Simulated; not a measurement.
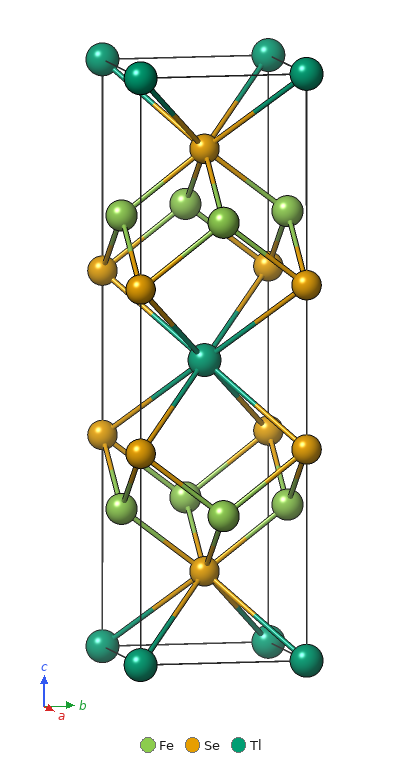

The crystal in a ball-and-stick representation, seen slightly off an axis. Thin lines show the conventional unit cell, with boundary atoms drawn in all their periodic places. Cell: a = 3.94 Å, b = 3.94 Å, c = 13.66 Å, α = 90.00°, β = 90.00°, γ = 90.00°.

The model is a generated cell, made by putting these elements into a known structure type (the compound may or may not exist in this form); its atoms and cell weren't optimised. The program was used for an electronic-structure calculation on it.

Describe the crystal.

Answer. The material is TlFe2Se2. The symmetry is that of I4/mmm (No. 139), on a body-centred tetragonal lattice. This arrangement goes by the name ThCr₂Si₂ type. The cell comprises 2 formula units: 2 Tl, 4 Fe, 4 Se. The neighbours of Fe are four Se in a tetrahedral arrangement at about 2.5 Å. Se bonds to four Fe and four Tl (about 2.5 Å to Fe, 3.4 Å to Tl). Tl is linked to eight Se in a cubic arrangement at about 3.4 Å. Not all metal-metal contacts are counted. The bonds build a three-dimensional framework.

All computed values are from DFT, PAW plane waves, r2SCAN, spin-orbit. Settings: wavefunction cutoff 500 eV, k-points about 0.28 Å⁻¹ apart, Fermi-Dirac smearing of 0.085 eV, spinor wavefunctions.

Which atoms carry magnetic moments in this run, and how do they order?

Answer. The state reached is ferromagnetic. Sizes: Fe 3.0 to 3.1 μB; net moment 7.0 μB in the run's cell of 5 atoms.

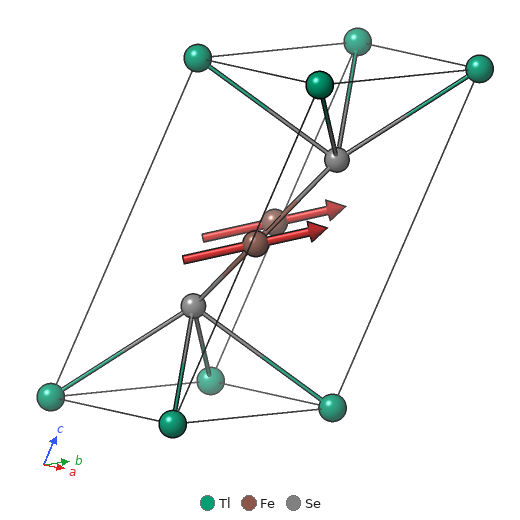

Site moments above 0.25 μB as arrows, small induced ones on non-metal atoms left out (red along the largest or up, blue against, purple across). The run's cell of 5 atoms is drawn, so axes and origin can differ from the first picture.

What is the electronic character?

Answer. A metal: bands cross the Fermi level.

What does a Bader analysis give?

Answer. Tl +0.54 e; Fe +0.72 e; Se -0.99 e.

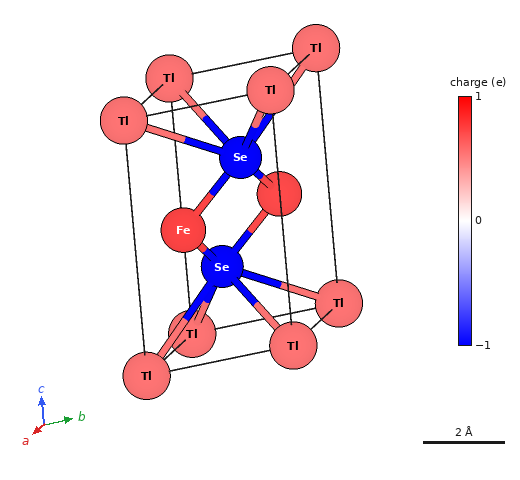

The atoms coloured by those charges. The run's cell of 5 atoms is drawn, so axes and origin can differ from the first picture.

Is the structure in equilibrium?

Answer. No. The largest force is 0.37 eV/Å, on Se. The pressure is 1.9 GPa, so the cell would expand. The stress isn't hydrostatic: its largest component is 4.5 GPa in size.

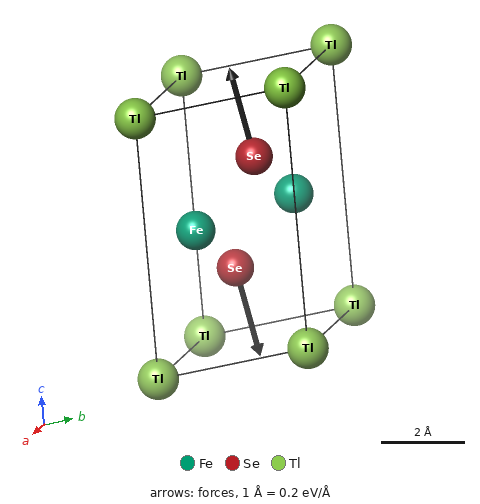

The forces as arrows. The run's cell of 5 atoms is drawn, so axes and origin can differ from the first picture.

Time and hardware: the run behind this (5 atoms in its input) took 9.2 min of wall time on 2 threads (processor not recorded). The program was a development build.
